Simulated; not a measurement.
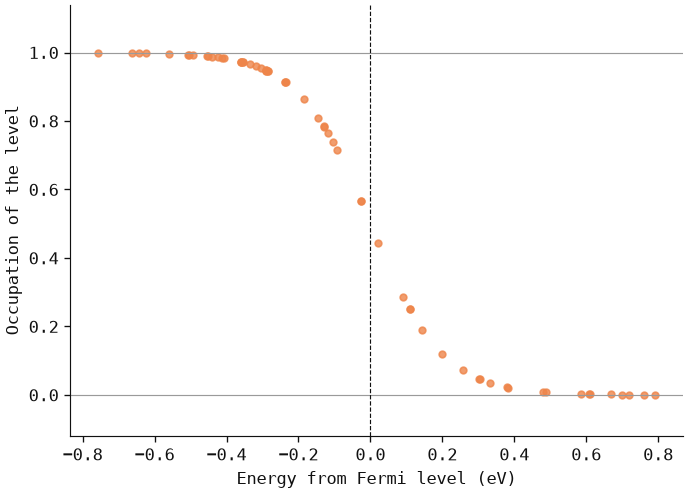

Occupations of the one-electron levels of the k mesh against their energy, from a run on Ta, space group Fd-3m, 2 atoms in the cell, with the program.

Name the smearing function and its width.

Answer. Fermi-Dirac smearing with a width of 0.1 eV. The occupations stay between 0 and 1 and have long exponential tails; the slope at the Fermi level is 1/(4 × width).

Cost: the run behind this (2 atoms in its input) took 5 s of wall time on one thread of Arm Neoverse V1. The host was shared, so the time is rough. The program was a development build.
